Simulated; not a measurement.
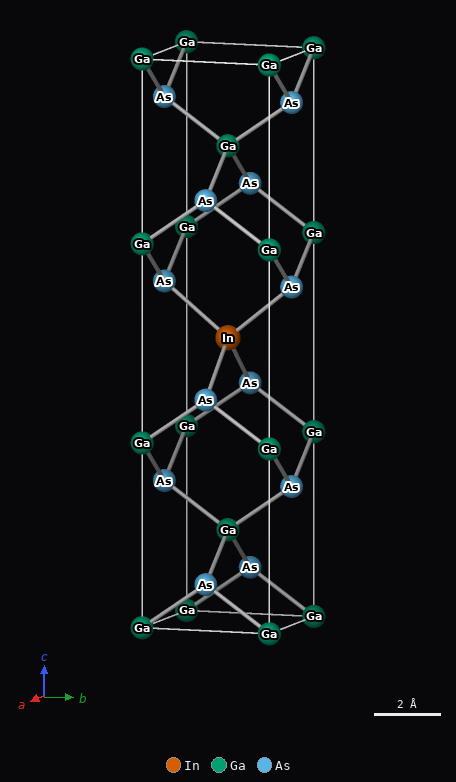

Figure 1. The structure as given in the input (ball-and-stick view of the cell of the calculation, seen slightly off an axis). An atom can appear more than once, as a periodic image.

# InGa5As6: geometry relaxation (part 1 of 2)

- system: InGa5As6 (P-4m2, 12 atoms in the cell)
- method: DFT PBE, scalar-relativistic, plane waves, PAW, no spin polarisation

The structure was made by a generator, so it may or may not be a known phase.

## Input
```yaml
crystal:
  lattice:
    - [4.1097933, 0.0, 0.0]
    - [0.0, 4.1097933, 0.0]
    - [0.0, 0.0, 17.5117382]
  atoms:
    - { symbol: In, position: [0.5, 0.5, 0.5] }
    - { symbol: Ga, position: [0.0, 0.0, 0.0] }
    - { symbol: Ga, position: [0.5, 0.5, 0.162448] }
    - { symbol: Ga, position: [0.0, 0.0, 0.324987] }
    - { symbol: Ga, position: [0.0, 0.0, 0.675013] }
    - { symbol: Ga, position: [0.5, 0.5, 0.837552] }
    - { symbol: As, position: [0.5, 0.0, 0.243662] }
    - { symbol: As, position: [0.0, 0.5, 0.40556] }
    - { symbol: As, position: [0.5, 0.0, 0.59444] }
    - { symbol: As, position: [0.0, 0.5, 0.756338] }
    - { symbol: As, position: [0.5, 0.0, 0.918787] }
    - { symbol: As, position: [0.0, 0.5, 0.081213] }
basis:
  ecutwfc: 420
kpoints:
  mp_grid: { grid: [10, 10, 2] }
hamiltonian:
  xc: pbe
scf:
  occupations: { method: gaussian, width: 0.1 }
output:
  forces: true
  stress: true
  eigenvalues: true
  write_density: true
  write_potential: true
  elf: true
  volumetric_format: npy
relax:
  adjacent_minimum: "off"
  f_tol: 0.01
  max_steps: 80
  cell: { stress_tol: 0.05 }
```

Launched with:
```bash
dft run input.yaml --threads 4 --pin off --max-ram 8192MiB --backend cpu --events-out ev --progress --plain --runs-dir out
```

## The program's output
```
Engine: dft, aarch64-unknown-linux-gnu
Pseudopotentials: kind: paw
Pseudopotential: In, paw, valence charge 13, recommended cutoff 420 eV (normal), In.paw
Pseudopotential: Ga, paw, valence charge 13, recommended cutoff 420 eV (normal), Ga.paw
Pseudopotential: As, paw, valence charge 15, recommended cutoff 420 eV (normal), As.paw
Functional definition: PBE
  parameter kappa = 0.804
  parameter beta = 0.06672455060314922
  exchange = pbe_x(kappa = kappa, mu = beta*pi^2/3)
  correlation = pbe_c(beta = beta)
Crystal: 12 atoms, lattice volume = 295.780 Å³
Basis set: ecut = 420 eV, 5779 PW (Γ), exchange–correlation on 60×60×240 points (8 copies of the dense FFT grid, shifted against one another)
Bands: 101, of which v1, the nominal top of the filled ones, is band 84 counted from 1 (83 counted from 0)
Symmetry: 8 space group operations
Space group: P-4m2 (ITA 115), of the structure as read, at distance tolerance 6.7e-5 Å
k-points: 42 of 200
Non-local potential: In, projectors of the file, l = 0: 2, l = 1: 2, l = 2: 2, l = 3: 2
Non-local potential: Ga, projectors of the file, l = 0: 2, l = 1: 2, l = 2: 3, l = 3: 1
Non-local potential: As, projectors of the file, l = 0: 2, l = 1: 2, l = 2: 3, l = 3: 1
PAW form: soft (Blöchl's): semilocal exchange-correlation on the pseudo side does not see the compensation charge
PAW one-centre angular grid: In, 590 points (default); XC on 64 Gauss nodes
PAW one-centre angular grid: Ga, 590 points (default); XC on 64 Gauss nodes
PAW one-centre angular grid: As, 590 points (default); XC on 64 Gauss nodes
Initial density: superposition of atomic densities (neutral atoms: chi_scale 0, normalization atom), corrected by the library's trained network
Initial wavefunctions: pseudopotential atomic-orbital guess
Functional: x = pbe(κ = 0.804, μ = 0.2195149727645171), c = pbe(β = 0.06672455060314922)
SCF iter   1: F=—  HF=-53653.651342 eV  |F-HF|=—  |Δ(HF+E_count)|=         —  Δρ=1.95e-3  dr2=2.43e-2  ethr=1.77e-3  ⟨swp⟩=5.6  Hψ=14872  notcnv=0  defer=17
preconditioner: auto → LDOS  [insulator: Δε(μ)=0.705 eV  Ē_g=14.203 eV  σ=0.100 eV  W_gap=0.78  n_scr=84 (ndim 8)  ℏωp=22.4 eV  f_vac=0.104  D(μ)=0.23/eV (n_scr^D=2)  ε∞_Penn≈3.5  β→1.0]
SCF iter   2: F=—  HF=-53653.656223 eV  |F-HF|=—  |Δ(HF+E_count)|=   4.88e-3  Δρ=2.35e-3  dr2=6.78e-2  ethr=1.45e-5  ⟨swp⟩=2.0  Hψ=7331  notcnv=0  defer=384
SCF iter   3: F=—  HF=-53653.644393 eV  |F-HF|=—  |Δ(HF+E_count)|=   1.18e-2  Δρ=6.98e-4  dr2=3.16e-2  ethr=1.45e-5  ⟨swp⟩=2.0  Hψ=6320  notcnv=0  defer=384
SCF iter   4: F=—  HF=-53653.641001 eV  |F-HF|=—  |Δ(HF+E_count)|=   3.39e-3  Δρ=2.45e-4  dr2=3.40e-4  ethr=1.45e-5  ⟨swp⟩=1.5  Hψ=4592  notcnv=0  defer=219
SCF iter   5: F=—  HF=-53653.640803 eV  |F-HF|=—  |Δ(HF+E_count)|=   1.98e-4  Δρ=8.00e-5  dr2=2.77e-5  ethr=2.03e-7  ⟨swp⟩=2.0  Hψ=6508  notcnv=0  defer=199
SCF iter   6: F=—  HF=-53653.640881 eV  |F-HF|=—  |Δ(HF+E_count)|=   7.77e-5  Δρ=3.76e-5  dr2=2.19e-5  ethr=1.65e-8  ⟨swp⟩=2.0  Hψ=6693  notcnv=0  defer=23
SCF iter   7: F=—  HF=-53653.640878 eV  |F-HF|=—  |Δ(HF+E_count)|=   2.64e-6  Δρ=1.21e-5  dr2=5.00e-7  ethr=1.30e-8  ⟨swp⟩=2.0  Hψ=4432  notcnv=0  defer=23
SCF iter   8: F=-53653.640878 eV  HF=-53653.640878 eV  |F-HF|=2.20e-8  |Δ(HF+E_count)|=   5.25e-8  Δρ=4.01e-6  dr2=8.58e-8  ethr=5.95e-11  ⟨swp⟩=13.1  Hψ=35834  notcnv=0
SCF 1 converged in 8 iterations: F = -53653.640878 eV  dr2 = 8.58e-8
  Residual-converged pass: ⟨swp⟩=1.0  Hψ=4410  notcnv=0  max |occ|·‖R‖ = 6.9e-9 eV (tolerance 1.0e-8 eV)  dr2=8.58e-8  dr2_onsite=3.56e-8  max |Δocc| = 3.1e-11
  greatest PAW one-centre occupation: 0.999 electrons in one spin orbital (limit 2), on the As atom at site 7 (counted from 0), in its partial waves of l = 2
relax step   1: F+E_penalty+E_count = -53653.64087826 eV  Δ(F+E_penalty+E_count) = +0.000e0 eV  max|allowed force component| = 8.946e-3 eV/Å  Δτ_max = 0.0000 Å  P = +0.003 GPa  Ω = 295.780 Å³  (8 SCF iters, dr2 threshold 1.00e-7 eV, accepted)
Initial density: handed on by an earlier stage of this run
Initial wavefunctions: pseudopotential atomic-orbital guess (no wavefunctions were taken with the density)
iter 1 solved again at ethr=3.06e-7 eV; its pass at ethr=3.10e-3 eV (dr2=5.14e-4 eV) is discarded
SCF iter   1: F=—  HF=-53653.640805 eV  |F-HF|=—  |Δ(HF+E_count)|=         —  Δρ=4.27e-6  dr2=8.66e-8  ethr=3.06e-7  ⟨swp⟩=2.3  Hψ=23732  notcnv=0
eigensolver tolerance schedule: the retry pair's looser diagonalisation over-reported the residual by 5929.28 of it (diagonalisation noise at 1.41 of the residual, at the tolerance the schedule requests for it); recorded, not acted on — ethr = c·dr2/N_el stays at c = 1.0e-1
preconditioner: auto → LDOS  [insulator: Δε(μ)=0.720 eV  Ē_g=14.191 eV  σ=0.100 eV  W_gap=0.78  n_scr=84 (ndim 8)  ℏωp=22.4 eV  f_vac=0.095  D(μ)=0.23/eV (n_scr^D=2)  ε∞_Penn≈3.5  β→1.0]
SCF iter   2: F=—  HF=-53653.640878 eV  |F-HF|=—  |Δ(HF+E_count)|=   7.31e-5  Δρ=4.62e-6  dr2=5.04e-7  ethr=5.16e-11  ⟨swp⟩=3.1  Hψ=8767  notcnv=0
SCF iter   3: F=—  HF=-53653.640878 eV  |F-HF|=—  |Δ(HF+E_count)|=   9.86e-8  Δρ=1.55e-6  dr2=6.61e-8  ethr=5.16e-11  ⟨swp⟩=2.2  Hψ=7243  notcnv=0
SCF iter   4: F=—  HF=-53653.640878 eV  |F-HF|=—  |Δ(HF+E_count)|=   1.04e-8  Δρ=7.62e-7  dr2=3.63e-9  ethr=3.94e-11  ⟨swp⟩=2.0  Hψ=4714  notcnv=0
SCF iter   5: F=—  HF=-53653.640878 eV  |F-HF|=—  |Δ(HF+E_count)|=   1.33e-9  Δρ=1.48e-7  dr2=1.27e-10  ethr=2.16e-12  ⟨swp⟩=2.0  Hψ=6596  notcnv=0
SCF iter   6: F=-53653.640878 eV  HF=-53653.640878 eV  |F-HF|=3.64e-11  |Δ(HF+E_count)|=  2.91e-11  Δρ=6.91e-8  dr2=5.17e-11  ethr=1.00e-12  ⟨swp⟩=6.4  Hψ=19153  notcnv=0
SCF 2 converged in 6 iterations: F = -53653.640878 eV  dr2 = 5.17e-11
  greatest PAW one-centre occupation: 0.999 electrons in one spin orbital (limit 2), on the As atom at site 8 (counted from 0), in its partial waves of l = 2
relax step   2: F+E_penalty+E_count = -53653.64087833 eV  Δ(F+E_penalty+E_count) = -6.997e-8 eV  max|allowed force component| = 8.956e-3 eV/Å  Δτ_max = 0.0000 Å  P = +0.003 GPa  Ω = 295.780 Å³  stress off target by 6.28e-3 GPa  SCF on the basis re-selected at this cell (its energy is not comparable with the rows above)  (6 SCF iters)
```

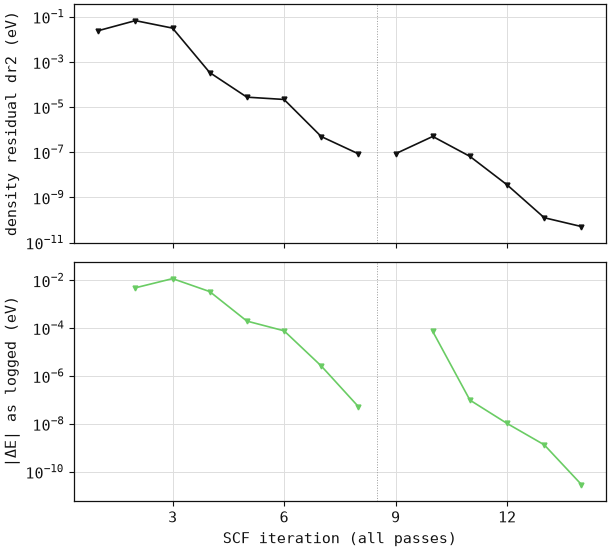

Figure 2. Convergence of the self-consistent field: density residual dr2 and size of the energy change against the SCF iteration. The dotted lines part the SCF passes of the relaxation: geometry steps, rejected trials and re-solves on a re-selected basis. The passes take 8 and 6 iterations.

```
basis re-selected at this cell: Δ(F+E_penalty+E_count) = -6.997e-8 eV, ΔP = +0.000 GPa vs the last step (what re-selecting the basis moved, of the pressure what is left beyond the Pulay correction that the steps carried, after the strain that the cell walked since its last selection, with what the two solves' SCF thresholds leave and, on support functions, any second-order correction that the steps lacked; it is no measure of the basis error at this ecutwfc). This SCF's stress stands 6.28e-3 GPa from its target on what of the cell is left free (relax.cell.stress_tol is 5.00e-2 GPa) and its largest allowed force component is 8.96e-3 eV/Å (relax.f_tol is 1.00e-2 eV/Å): within both
SCF converged after 6 iterations
Free energy (F): -53653.640878 eV
Harris-Foulkes:  -53653.640878 eV  (|F-HF|=3.64e-11)
Internal energy: -53653.639708 eV  (E = F + TS)
E sigma→0 (E₀):  -53653.640293 eV
Entropy (-TS):   -0.001170 eV (-0.098 meV/atom)
Fermi energy:    7.545002 eV
--- Per-component energies (eV) ---
  E_band       = -1969.524623
  E_kinetic    = 1436.090691
  E_local      = -23523.108108  (includes V_loc(G=0)·N_el)
  E_nonlocal   = -1532.229924
  E_hartree    = 11741.044505
  E_xc         = -1032.897473
  E_vxc        = -860.652681  (∫ρ·V_xc dr)
  E_paw        = -25112.809174  (= ΣΔE_a)
  E_vpaw       = -971.712990  (= ΣTr[D̂ρ^β])
  E_aug_tail   = -0.000507  (compensation charges beyond the density's cutoff)
  E_ewald      = -15629.729718
  E_smearing   = -0.001170  (= −TS)
  E_closure    = 0.000000  (closes the sum)
  Σ components = -53653.640878   (vs F -53653.640878, Δ=0.00e0)
--- Forces (eV/Å), atoms counted from 1 ---
  atom   1  In     0.00000000     0.00000000     0.00000000
  atom   2  Ga    -0.00000000     0.00000000     0.00000000
  atom   3  Ga    -0.00000000     0.00000000    -0.00197039
  atom   4  Ga     0.00000000     0.00000000     0.00895608
  atom   5  Ga    -0.00000000     0.00000000    -0.00895608
  atom   6  Ga     0.00000000     0.00000000     0.00197039
  atom   7  As    -0.00000000     0.00000000    -0.00074270
  atom   8  As     0.00000000     0.00000000     0.00875378
  atom   9  As     0.00000000     0.00000000    -0.00875378
  atom  10  As     0.00000000     0.00000000     0.00074270
  atom  11  As     0.00000000     0.00000000     0.00047526
  atom  12  As    -0.00000000     0.00000000    -0.00047526
  max |Σ_I F_I| component: 1.58e-28 eV/Å
--- Stress (GPa, compression-positive) ---
        0.001382       0.000000      -0.000000
        0.000000       0.001382       0.000000
       -0.000000       0.000000       0.006277
  P = ⅓ Tr σ = 0.0030 GPa (0.030 kbar)
--- Band table (eV; the first three rows and the last of 42) ---
  k-point 0: bands = ["-27.6415", "-27.6415", "-27.6408", "-27.6405", "-27.6389", "-27.6389", "-27.6385", "-27.6385", "-27.6380", "-27.6380", "-27.6375", "-27.6375", "-27.6330", "-27.6330", "-27.6324", "-27.6320", "-27.6313", "-27.6313", "-27.6309", "-27.6307", "-27.5472", "-27.5472", "-27.5428", "-27.5428", "-27.5376", "-27.5376", "-27.5303", "-27.5300", "-27.5274", "-27.5273", "-7.3345", "-7.3249", "-7.3056", "-7.2759", "-7.2516", "-7.2513", "-7.2513", "-7.2466", "-7.2466", "-7.2357", "-7.2357", "-7.2214", "-7.2214", "-7.2104", "-7.2103", "-7.2103", "-7.2098", "-7.1984", "-7.1901", "-7.1893", "-7.1892", "-7.1842", "-7.1759", "-7.1716", "-7.1681", "-6.9542", "-6.8077", "-6.8077", "-6.7467", "-6.7410", "-4.8044", "-4.4630", "-4.2967", "-3.4141", "-3.3200", "-2.5797", "1.0323", "2.2771", "2.3225", "4.6918", "4.7151", "4.9564", "4.9564", "5.3157", "5.3157", "5.5501", "5.5501", "6.4639", "6.4639", "6.6827", "6.6827", "7.4069", "7.4273", "7.4902", "7.4902", "8.9338", "8.9722", "9.1545", "9.2431", "9.6621", "9.8510", "10.1068", "10.2412", "10.3941", "10.4346", "11.2182", "11.2182", "11.2559", "12.5453", "12.5453", "12.6714"]
```

The PBE cell relaxation behind this (12 atoms in its input) took 87 s of wall time on 4 threads of Arm Neoverse V2, with a peak memory of 1.4 GiB. The host was shared, so the time is rough. The program was a development build.
